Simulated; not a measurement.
System: zincblende AgCl, space group F-43m, 2 atoms in the primitive cell, relaxed with r2SCAN.

```cif
data_structure
_symmetry_space_group_name_H-M 'P 1'
_symmetry_Int_Tables_number 1
_cell_length_a 4.2331
_cell_length_b 4.2331
_cell_length_c 4.2331
_cell_angle_alpha 60.000
_cell_angle_beta 60.000
_cell_angle_gamma 60.000
_cell_volume 53.64
loop_
_atom_site_label
_atom_site_type_symbol
_atom_site_fract_x
_atom_site_fract_y
_atom_site_fract_z
_atom_site_occupancy
Ag1 Ag 0.00000 0.00000 0.00000 1
Cl1 Cl 0.25000 0.25000 0.25000 1
```

PBE, built-in PAW set, no spin polarisation, no spin-orbit coupling, 8×8×8 k mesh, 420 eV cutoff, Fermi-Dirac smearing of 0.02 eV.

Predict the main features of the band structure. The path is Γ–X–U|K–Γ–L–W–X.

The material is gapped. The gap along this path is 1.25 eV and direct: both edges lie at Γ. Three bands meet at the valence-band top at Γ: it is triply degenerate (spin aside). The top valence band spans 1.4 eV and the lowest conduction band 4.3 eV. The direct gaps are 6.15 eV at X, 1.25 eV at Γ and 6.55 eV at W.

LDA, GGA and most meta-GGA functionals understate gaps. The usual form of AgCl is rocksalt.

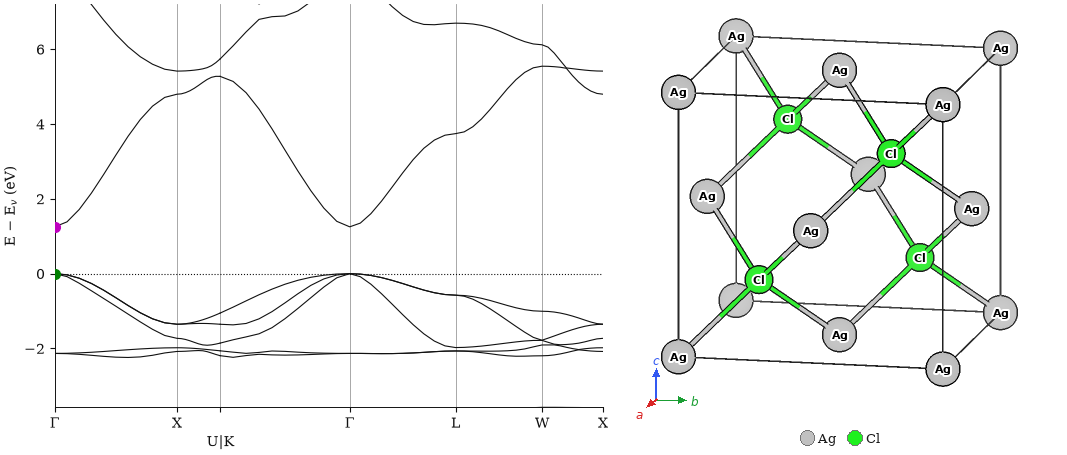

Band structure, beside the structure. Energies are counted from the top of the valence band.

Time and hardware: the PBE band structure behind this (2 atoms in its input) took 2.7 s (wall time) on 2 threads of Arm Neoverse V1, with a peak memory of 0.31 GiB. Launch command: `dft run input.yaml --threads 2 --pin off --max-ram 2211MiB --backend cpu --events-out ev --progress --plain --runs-dir out`. The host was shared with other jobs. The program was a development build.
